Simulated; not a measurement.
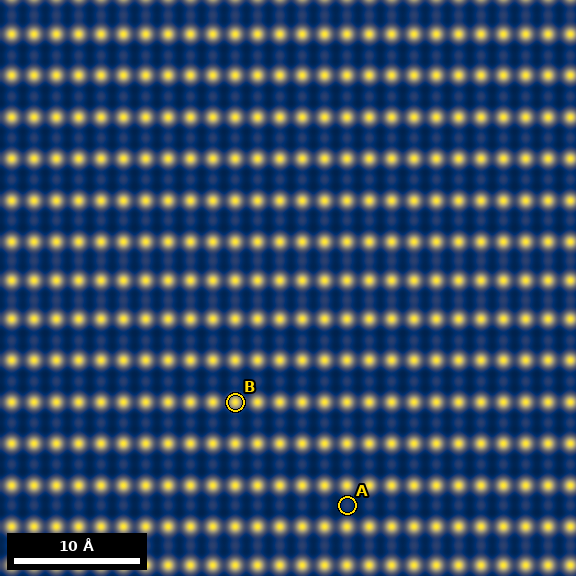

Dark-field STEM-like image of ZrS (P-3m1, No. 164) along [210]. Simulation: incoherent imaging, intensity Z^1.8 per atom, probe width 1.03 Å, thin sample. The probe carries 15 % of its weight in a tail 2.5 times as wide. Structure used: coordinates from a relaxation with DFT PBE, scalar-relativistic, plane waves, PAW; the starting structure was generated, so it need not be a known form of this composition.

```cif
data_structure
_symmetry_space_group_name_H-M 'P 1'
_symmetry_Int_Tables_number 1
_cell_length_a 3.5698
_cell_length_b 3.5698
_cell_length_c 22.7490
_cell_angle_alpha 90.000
_cell_angle_beta 90.000
_cell_angle_gamma 120.000
_cell_volume 251.06
loop_
_atom_site_label
_atom_site_type_symbol
_atom_site_fract_x
_atom_site_fract_y
_atom_site_fract_z
_atom_site_occupancy
Zr1 Zr 0.33333 0.66667 0.78007 1
S1 S 0.00000 0.00000 0.85426 1
Zr2 Zr 0.66667 0.33333 0.92724 1
S2 S 0.00000 0.00000 0.00000 1
Zr3 Zr 0.33333 0.66667 0.07276 1
S3 S 0.00000 0.00000 0.14574 1
Zr4 Zr 0.66667 0.33333 0.21993 1
S4 S 0.00000 0.00000 0.28983 1
Zr5 Zr 0.33333 0.66667 0.36430 1
S5 S 0.66667 0.33333 0.43111 1
Zr6 Zr 0.00000 0.00000 0.50000 1
S6 S 0.33333 0.66667 0.56889 1
Zr7 Zr 0.66667 0.33333 0.63570 1
S7 S 0.00000 0.00000 0.71017 1
```

> Which atoms make up the marked columns?

A: S (1 S per 6.18 Å along the beam; about 15 % of the brightest peak). B: Zr (1 Zr per 6.18 Å along the beam; the brightest kind). Brightness is counted from the darkest point of the image.

Cost: the PBE cell relaxation behind this (14 atoms in its input) took 2.8 min of wall time on one thread of Intel Xeon 6975P-C (Granite Rapids), with a peak memory of 0.92 GiB. The command was `dft run input.yaml --threads 1 --pin off --max-ram 2560MiB --backend cpu --events-out ev --progress --plain --runs-dir out`. The host was shared with other jobs. The program was a development build.
